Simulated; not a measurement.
Ti (Pm-3n, No. 223): coordinates from a relaxation with DFT, BLYP, plane waves (420 eV) with PAW, scalar-relativistic; the starting structure was generated, so it need not be a known form of this composition.

```cif
data_structure
_symmetry_space_group_name_H-M 'Pm-3n'
_symmetry_Int_Tables_number 223
_cell_length_a 5.2344
_cell_length_b 5.2344
_cell_length_c 5.2344
_cell_angle_alpha 90.000
_cell_angle_beta 90.000
_cell_angle_gamma 90.000
_cell_volume 143.41
loop_
_atom_site_label
_atom_site_type_symbol
_atom_site_symmetry_multiplicity
_atom_site_Wyckoff_symbol
_atom_site_fract_x
_atom_site_fract_y
_atom_site_fract_z
_atom_site_occupancy
Ti1 Ti 2 a 0.00000 0.00000 0.00000 1
Ti2 Ti 6 c 0.25000 0.00000 0.50000 1
```

Q: What will an iDPC-like image along [001] show? Simulated as the projected potential of neutral atoms (B = 0.3 Å²) blurred by a 0.56 Å probe, the thin-sample limit of integrated differential phase contrast. The display is stretched by a gamma of 0.8; percentages refer to the linear signal. A slight drift was added.

A: The columns repeat on a square net with a repeat of 5.23 Å (plane group p4mm). The brightest columns hold 2 Ti per repeat; in falling brightness follow 1 Ti (about 50 %). Brightness is counted from the darkest point of the image. The shortest distance between visible columns is 1.31 Å in projection (between Ti columns). Along the beam the structure repeats every 5.23 Å (by the cell; the image doesn't show it).

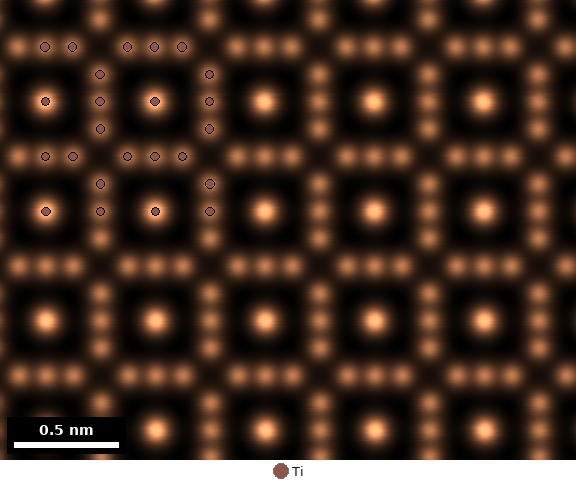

The simulated image, with the columns of the model marked in one corner.

The BLYP relaxation behind this (8 atoms in its input) took 6.8 s (wall time) on 4 threads of Arm Neoverse V1, with a peak memory of 0.54 GiB. The command was `dft run input.yaml --threads 4 --pin off --max-ram 8192MiB --backend cpu --events-out ev --progress --plain --runs-dir out`. The host was shared, and the program was a development build.
